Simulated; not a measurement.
System: KTaO₃, space group Pm-3m (No. 221) (cell built by us, not taken from a database).

Structure:
```
CELL_PARAMETERS angstrom
4.02440 0.00000 0.00000
0.00000 4.02440 0.00000
0.00000 0.00000 4.02440
ATOMIC_POSITIONS crystal
K 0.00000 0.00000 0.00000
Ta 0.50000 0.50000 0.50000
O 0.00000 0.50000 0.50000
O 0.50000 0.50000 0.00000
O 0.50000 0.00000 0.50000
```

Input of one of the runs behind the figure:
```
crystal:
  lattice:
    - [4.0510555426, 0.0, 0.0]
    - [0.0, 4.0510555426, 0.0]
    - [0.0, 0.0, 4.0510555426]
  atoms:
    - { symbol: K, position: [0.0, 0.0, 0.0] }
    - { symbol: Ta, position: [0.5, 0.5, 0.5] }
    - { symbol: O, position: [0.0, 0.5, 0.5] }
    - { symbol: O, position: [0.5, 0.5, 0.0] }
    - { symbol: O, position: [0.5, 0.0, 0.5] }
basis:
  ecutwfc: 420
  ecutrho_ratio: 4
kpoints:
  mp_grid: { grid: [8, 8, 8] }
hamiltonian:
  xc: pbe
scf:
  occupations: { method: gaussian, width: 0.05 }
output:
  forces: true
  stress: true
  eigenvalues: true
```

Command:
```bash
dft run input.yaml --threads 4 --pin off --max-ram 7168MiB --backend cpu --events-out ev --progress --plain --runs-dir out
```

Calculation: plane-wave density functional theory, PAW datasets, Gaussian smearing 0.05 eV: equation of state, the given cell scaled in volume with shape and atoms relaxed at each volume (as far as symmetry leaves them free); third-order Birch-Murnaghan fit. Level: PBE, no spin polarisation.

- PAW set: soft_2
- wave cutoff: 420 eV
- k mesh: 8×8×8
- symmetry use: detected

V(given) is 13.04 Å³/atom.

What does the calculation give for the energy above the given cell and pressure against V/V(given)? The V/V(given) takes the values 0.945, 0.960, 0.980, 1.000, 1.020, 1.040, 1.070, 1.100.

A third-order Birch–Murnaghan fit gives V0 = 13.04 Å³/atom, B0 = 188 GPa and B′ = 4.5. The energy above the given cell is 25.72 meV/atom at V/V(given) 0.945 and 64.32 meV/atom at 1.100; the lowest computed point is at V/V(given) 1.000 (0.00 meV/atom). The pressure falls from 12.1 GPa at V/V(given) 0.945 to −14.5 GPa at 1.100, and changes sign near 1.000.

| V/V(given) | energy above the given cell (meV/atom) | pressure (GPa) |
| --- | --- | --- |
| 0.945 | 25.72 | 12.1 |
| 0.960 | 13.28 | 8.4 |
| 0.980 | 3.22 | 4.0 |
| 1.000 | 0.00 | 0.0 |
| 1.020 | 3.01 | −3.6 |
| 1.040 | 11.40 | −6.8 |
| 1.070 | 33.21 | −10.9 |
| 1.100 | 64.32 | −14.5 |

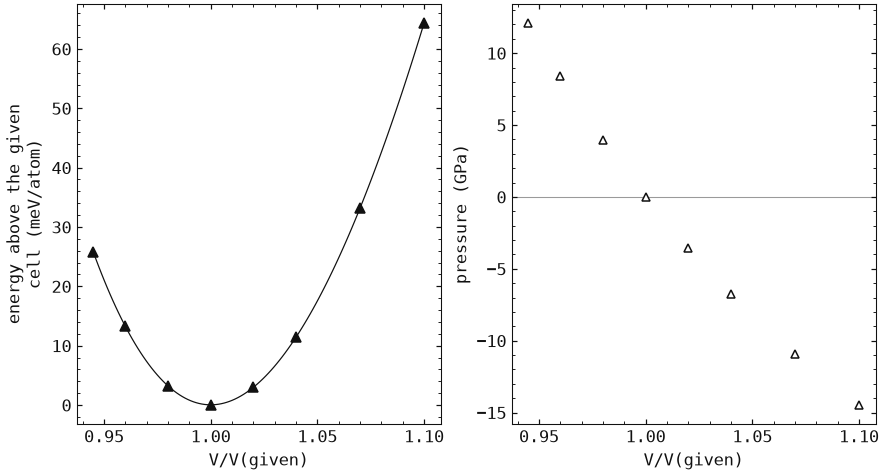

Time and hardware: 8 of the runs behind this (PBE single point; inputs of 5 atoms) took 0.97 to 13 s of wall time each (median 1 s), on 4 threads of Arm Neoverse V2. The hosts were shared, so the times are rough. The program was a development build.
